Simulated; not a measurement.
Single-point calculation of MgO

MgO (2 atoms in the cell), computed with DFT, PBE, dispersion d4, plane waves, PAW, no spin polarisation.

The structure was made by a generator; it need not be a known phase.

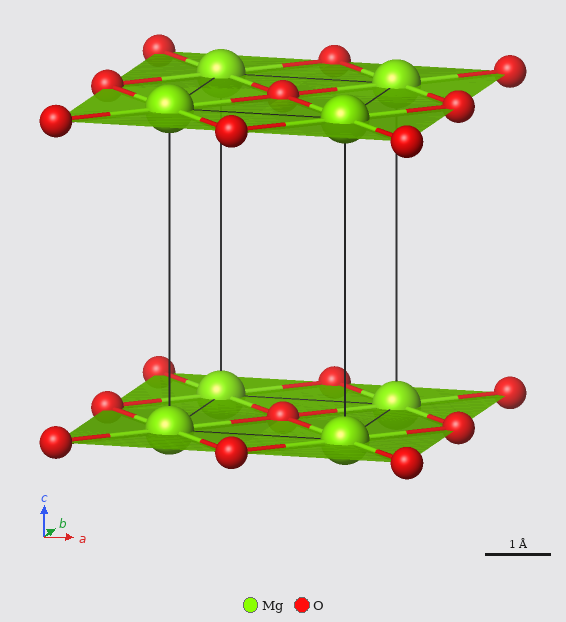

**Figure 1.** The structure (polyhedral view of the cell of the calculation, seen slightly off an axis; polyhedra are completed across the faces of the cell).

### The input
```yaml
crystal:
  lattice:
    - [2.8288799266, 0.0, 0.0]
    - [0.0, 2.8288799266, 0.0]
    - [0.0, 0.0, 5.0728982557]
  atoms:
    - { symbol: Mg, position: [0.0, 0.0, 0.0] }
    - { symbol: O, position: [0.5, 0.5, 0.0] }
basis:
  ecutwfc: 420
kpoints:
  mp_grid: { grid: [10, 10, 6] }
hamiltonian:
  xc: pbe
  dispersion: d4
scf:
  occupations: { method: gaussian, width: 0.02 }
output:
  forces: true
  eigenvalues: true
  stress: true
```

Run as:
```bash
dft run input.yaml --threads 1 --pin off --max-ram 2560MiB --backend cpu --events-out ev --progress --plain --runs-dir out
```

### What the program printed
```
Engine: dft, x86_64-unknown-linux-gnu
Pseudopotentials: kind: paw
Pseudopotential: Mg, paw, valence charge 10, recommended cutoff 420 eV (normal), Mg.paw
Pseudopotential: O, paw, valence charge 6, recommended cutoff 420 eV (normal), O.paw
Functional definition: PBE
  parameter kappa = 0.804
  parameter beta = 0.06672455060314922
  exchange = pbe_x(kappa = kappa, mu = beta*pi^2/3)
  correlation = pbe_c(beta = beta)
Crystal: 2 atoms, lattice volume = 40.596 Å³
Basis set: ecut = 420 eV, 805 PW (Γ), exchange–correlation on 40×40×72 points (8 copies of the dense FFT grid, shifted against one another)
Bands: 12, of which v1, the nominal top of the filled ones, is band 8 counted from 1 (7 counted from 0)
Symmetry: 16 space group operations
Space group: P4/mmm (ITA 123), of the structure as read, at distance tolerance 3.4e-5 Å
k-points: 84 of 600
Non-local potential: Mg, projectors of the file, l = 0: 3, l = 1: 2, l = 2: 1
Non-local potential: O, projectors of the file, l = 0: 2, l = 1: 2, l = 2: 1
PAW form: soft (Blöchl's): semilocal exchange-correlation on the pseudo side does not see the compensation charge
PAW one-centre angular grid: Mg, 110 points (default); XC on 64 Gauss nodes
PAW one-centre angular grid: O, 110 points (default); XC on 64 Gauss nodes
Initial density: superposition of atomic densities (neutral atoms: chi_scale 0, normalization atom), corrected by the library's trained network
Initial wavefunctions: pseudopotential atomic-orbital guess
Functional: x = pbe(κ = 0.804, μ = 0.2195149727645171), c = pbe(β = 0.06672455060314922)
SCF iter   1: F=—  HF=-2493.544635 eV  |F-HF|=—  |Δ(HF+E_count)|=         —  Δρ=2.88e-3  dr2=2.25e-3  ethr=1.77e-3  ⟨swp⟩=6.1  Hψ=6077  notcnv=0
preconditioner: auto → none  [insulator: Δε(μ)=2.215 eV  Ē_g=14.282 eV  σ=0.020 eV  W_gap=1.00  n_scr=6 (ndim 8)  ℏωp=16.5 eV  f_vac=0.416  D(μ)=0.00/eV (n_scr^D=0)  ε∞_Penn≈2.3]
SCF iter   2: F=—  HF=-2493.546159 eV  |F-HF|=—  |Δ(HF+E_count)|=   1.52e-3  Δρ=1.76e-3  dr2=8.41e-4  ethr=1.41e-5  ⟨swp⟩=2.2  Hψ=2341  notcnv=0
SCF iter   3: F=—  HF=-2493.546409 eV  |F-HF|=—  |Δ(HF+E_count)|=   2.49e-4  Δρ=7.37e-4  dr2=1.44e-4  ethr=5.25e-6  ⟨swp⟩=2.0  Hψ=1606  notcnv=0
SCF iter   4: F=—  HF=-2493.546721 eV  |F-HF|=—  |Δ(HF+E_count)|=   3.13e-4  Δρ=2.15e-4  dr2=1.36e-5  ethr=9.00e-7  ⟨swp⟩=2.0  Hψ=1584  notcnv=0
SCF iter   5: F=—  HF=-2493.546700 eV  |F-HF|=—  |Δ(HF+E_count)|=   2.15e-5  Δρ=3.60e-5  dr2=5.01e-7  ethr=8.50e-8  ⟨swp⟩=2.0  Hψ=1544  notcnv=0
SCF iter   6: F=-2493.546702 eV  HF=-2493.546702 eV  |F-HF|=6.94e-9  |Δ(HF+E_count)|=   1.98e-6  Δρ=4.74e-6  dr2=7.70e-9  ethr=6.25e-10  ⟨swp⟩=7.1  Hψ=5282  notcnv=0
SCF 1 converged in 6 iterations: F = -2493.546702 eV  dr2 = 7.70e-9
  greatest PAW one-centre occupation: 1.000 electrons in one spin orbital (limit 2), on the Mg atom at site 0 (counted from 0), in its partial waves of l = 1
```

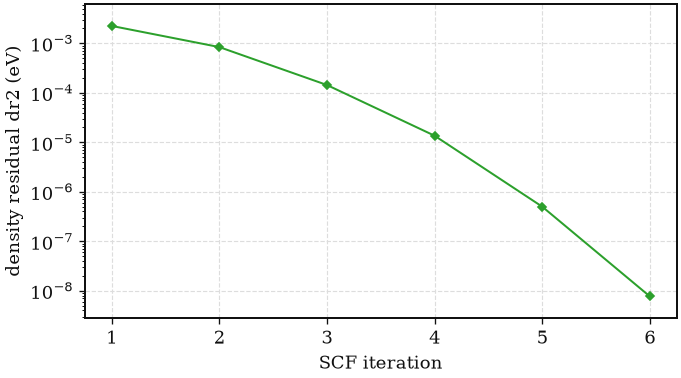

**Figure 2.** Convergence of the self-consistent field: density residual dr2 against the SCF iteration. The residual falls at every step.

```
SCF converged after 6 iterations
Free energy (F): -2493.546702 eV
Harris-Foulkes:  -2493.546702 eV  (|F-HF|=6.94e-9)
Internal energy: -2493.546702 eV  (E = F + TS)
E sigma→0 (E₀):  -2493.546702 eV
Fermi energy:    2.294333 eV
--- Per-component energies (eV) ---
  E_band       = -403.832395
  E_kinetic    = 253.386173
  E_local      = -2827.024713  (includes V_loc(G=0)·N_el)
  E_nonlocal   = 142.979414
  E_hartree    = 1111.294096
  E_xc         = -104.114748
  E_vxc        = -133.263984  (∫ρ·V_xc dr)
  E_paw        = -449.976500  (= ΣΔE_a)
  E_vpaw       = -62.498439  (= ΣTr[D̂ρ^β])
  E_aug_tail   = 0.002454  (compensation charges beyond the density's cutoff)
  E_ewald      = -619.886449
  E_disp       = -0.206429  (pairwise vdW)
  E_smearing   = -0.000000  (= −TS)
  E_closure    = -0.000000  (closes the sum)
  Σ components = -2493.546702   (vs F -2493.546702, Δ=0.00e0)
--- Forces (eV/Å), atoms counted from 1 ---
  atom   1  Mg     0.00000000     0.00000000     0.00000000
  atom   2  O      0.00000000    -0.00000000     0.00000000
  max |Σ_I F_I| component: 3.35e-30 eV/Å
--- Stress (GPa, compression-positive) ---
       -0.966398       0.000000       0.000000
        0.000000      -0.966398       0.000000
        0.000000       0.000000      -0.612989
  P = ⅓ Tr σ = -0.8486 GPa (-8.486 kbar)
--- Band table (eV; the first three rows and the last of 84) ---
  k-point 0: bands = ["-71.5071", "-38.4092", "-38.1629", "-38.1629", "-15.1281", "-0.5996", "0.9188", "0.9188", "3.4324", "9.5588", "10.8188", "13.4575"]
  k-point 1: bands = ["-71.5071", "-38.4092", "-38.1629", "-38.1629", "-15.1271", "-0.6972", "0.9195", "0.9195", "3.7673", "8.5537", "11.8933", "13.4775"]
  k-point 2: bands = ["-71.5071", "-38.4092", "-38.1629", "-38.1629", "-15.1250", "-0.8706", "0.9201", "0.9201", "4.6358", "7.1606", "13.5182", "13.5292"]
  k-point 83: bands = ["-71.4955", "-38.3965", "-38.2244", "-38.2244", "-14.0129", "-1.5594", "-1.5594", "1.1119", "10.3089", "11.3085", "11.3085", "11.5091"]
```

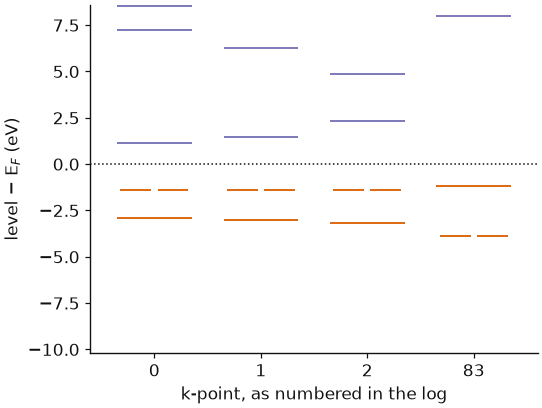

**Figure 3.** Kohn–Sham levels near the Fermi level (dotted) at the few k-points that the log prints; levels within 0.02 eV of each other stand side by side. Among these points the highest filled and lowest empty levels are 2.32 eV apart; the gap on the full mesh, 2.28 eV, has an edge at a point that isn't printed.

### Summary

| quantity | value |
| --- | --- |
| outcome | converged |
| space group (tolerance 0.01 Å) | P4/mmm (123) |
| electrons treated | 16 |
| free energy | −2493.5467 eV |
| Fermi energy | 2.294 eV |
| gap on the k-point mesh | 2.28 eV |
| pressure | −0.85 GPa |
| largest force (length of the vector) | under 0.001 eV/Å |
| hardware | 1 thread of Intel Xeon @ 2.50GHz (Skylake/Cascade Lake), 192 GiB of memory available, shared host |
| wall time | 4.3 s |
| peak memory | 0.37 GiB |

### Remarks

Settings noted for this run: hamiltonian.dispersion set to d4.
